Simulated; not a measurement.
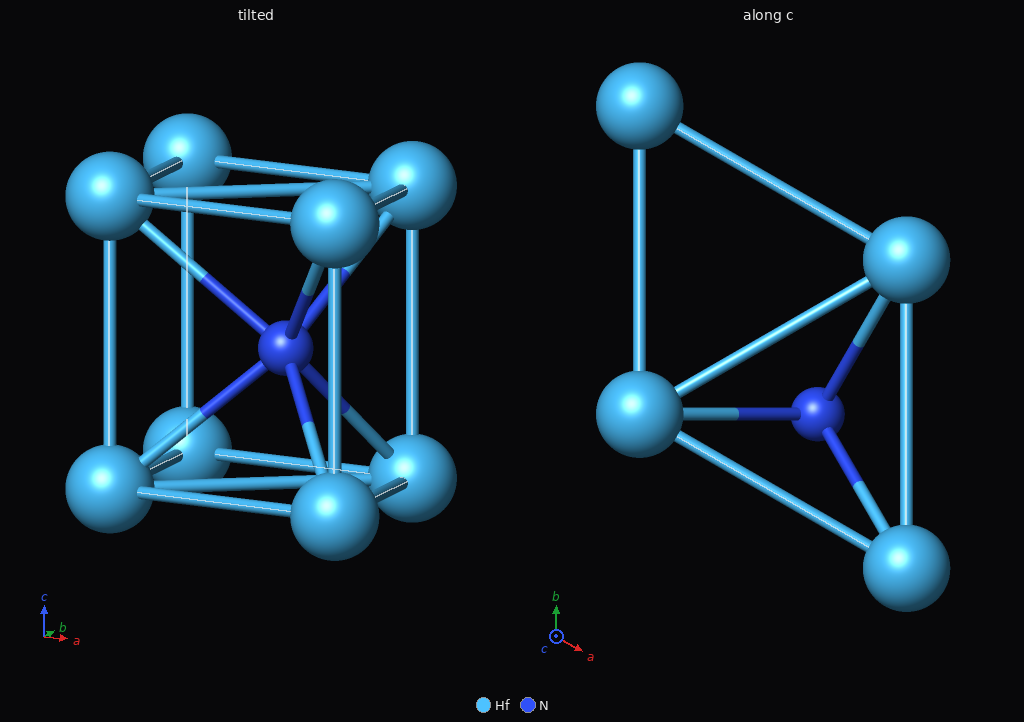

An orthographic ball-and-stick view of the structure, slightly off an axis and along the c axis. Atoms at the boundary of the conventional unit cell (the box) are drawn once for each face, edge or corner they touch. Cell: a = 3.10 Å, b = 3.10 Å, c = 2.91 Å, α = 90.00°, β = 90.00°, γ = 120.00°.

Starting structure: a random cell made by a generator, so it need not be a real form of the compound. Earlier steps of the study, as a rule a relaxation of our own, may have changed the cell and positions, so they can lie some per cent off the listed ones. A calculation with the program used it as input.

Question: Summary of the structure:

Answer: The material is HfN. Space group: P-6m2 (No. 187). Lattice: primitive hexagonal. Structure type: tungsten carbide (WC) type. The cell has 2 atoms, namely 1 Hf, 1 N. The Hf atoms are each bonded to eight Hf and six N (about 2.9 to 3.1 Å to Hf, 2.3 Å to N). N is coordinated by six Hf in a trigonal prismatic arrangement at about 2.3 Å. The bonds build a three-dimensional framework.

Setup: DFT PBE, scalar-relativistic, plane waves, PAW; 420 eV cutoff, a 24×24×20 sampling of the Brillouin zone, Gaussian smearing of 0.1 eV, no spin polarisation.

Question: What is the band gap, if any?

Answer: No gap: in this calculation bands cross the Fermi level.

Question: State the Bader charges by element.

Answer: Hf +1.74 e; N -1.74 e.

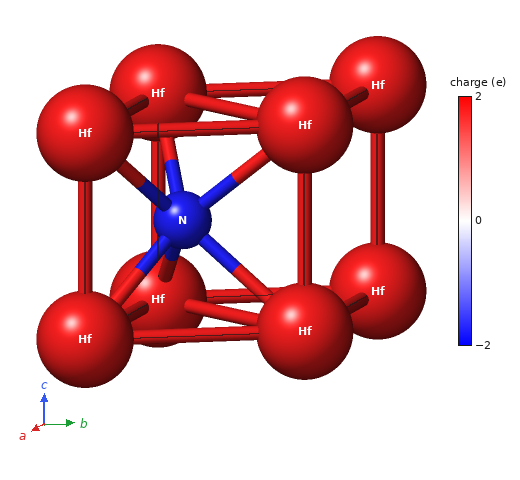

The atoms coloured by those charges. The run's cell of 2 atoms is drawn.

Question: Is the structure relaxed at this level of theory?

Answer: Yes. All forces vanish to within 0.01 eV/Å. The pressure is 0.0 GPa, close to zero.

Run time: the PBE single point behind this (2 atoms in its input) needed 96 s of wall time on one thread of Arm Neoverse V1, with a peak memory of 0.64 GiB. Command: `dft run input.yaml --threads 1 --pin off --max-ram 2560MiB --backend cpu --events-out ev --progress --plain --runs-dir out`. The host was shared, and the program was a development build.
